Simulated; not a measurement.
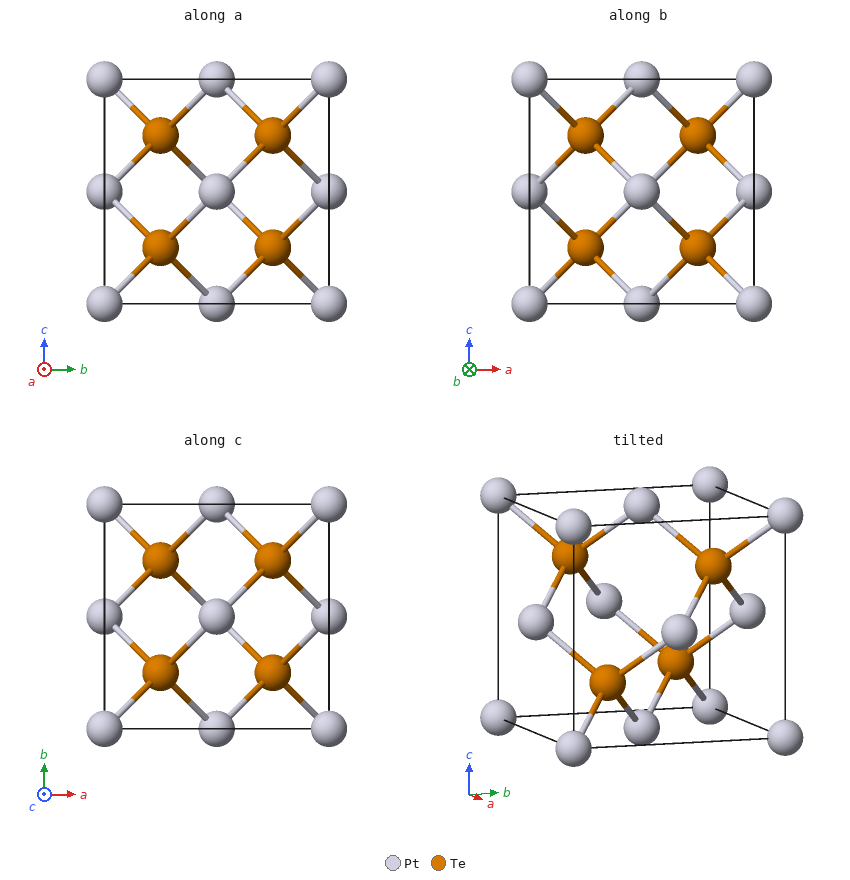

Shown here is a ball-and-stick view of the crystal, taken along the a axis, along the b axis, along the c axis and slightly off an axis. The frame is the conventional unit cell; atoms at its boundary are shown with their periodic copies.

Lattice parameters: a = 6.031 Å, b = 6.031 Å, c = 6.031 Å, α = 90.00°, β = 90.00°, γ = 90.00°. Put a along x and b in the xy plane.

Put the structure into a POSCAR file.

Answer.
```
Pt Te
1.0
     6.031    0.000    0.000
     0.000    6.031    0.000
     0.000    0.000    6.031
Pt Te
4 4
Direct
  0.0000 0.0000 0.0000
  0.0000 0.5000 0.5000
  0.5000 0.0000 0.5000
  0.5000 0.5000 0.0000
  0.2500 0.2500 0.7500
  0.2500 0.7500 0.2500
  0.7500 0.2500 0.2500
  0.7500 0.7500 0.7500
```

Its origin is a structure type filled with these elements by a generator (whether the compound takes this form wasn't checked). Earlier steps of the study may have refined or changed the cell and positions. It went into a calculation with the program.

Timing: the run behind this (2 atoms in its input) took 20 s (wall time) on one thread (processor not recorded). The program was a development build.
